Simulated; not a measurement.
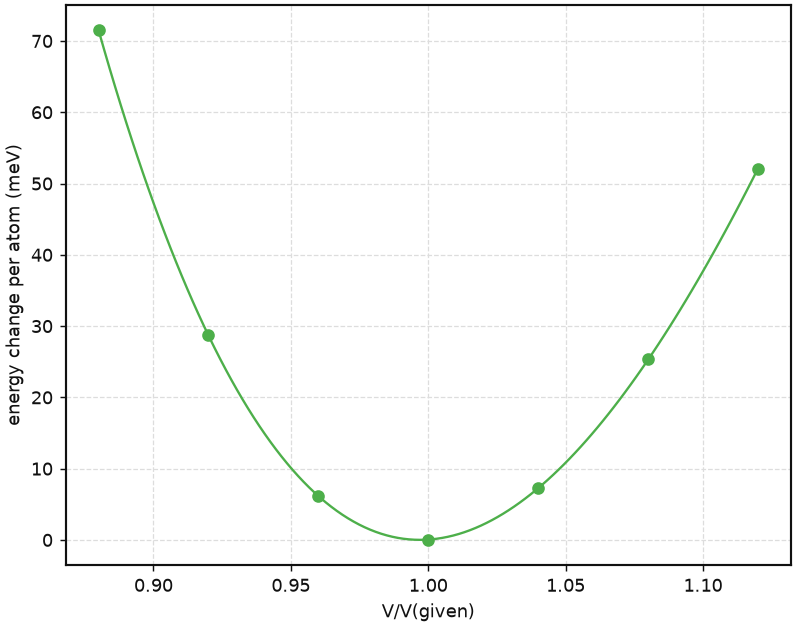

The figure shows the energy change per atom against V/V(given).

Method: plane-wave DFT, scalar-relativistic PAW made under PBE with cores redone for the functional, no dispersion; the given relaxed cell is scaled uniformly, energy at zero smearing counts from the unscaled cell, pressure at the given Fermi-Dirac smearing is positive in compression. Level: RPBE, no spin polarisation.

> For which of these solids was it computed?
A. Mg, Fd-3m (No. 227), 42.3 Å³/atom
B. Be, Fd-3m (No. 227), 15.1 Å³/atom
C. P, P6/mmm (No. 191), 14.6 Å³/atom

C, P: energy change per atom from 0.00 meV to 71.51 meV, V0 14.56 Å³/atom, B0 92.1 GPa. The others give: Mg, energy change per atom from 0.00 meV to 22.01 meV, V0 42.18 Å³/atom, B0 9.88 GPa; Be, energy change per atom from 0.00 meV to 33.58 meV, V0 15.09 Å³/atom, B0 41.4 GPa.

Run times: 21 timed runs behind this (RPBE equation of state; inputs of 2 to 3 atoms) took 0.53 to 1.8 s of wall time each (median 1.1 s), on 2 threads of Arm Neoverse V1 (where recorded). Some hosts were shared with other jobs. The program was a development build.
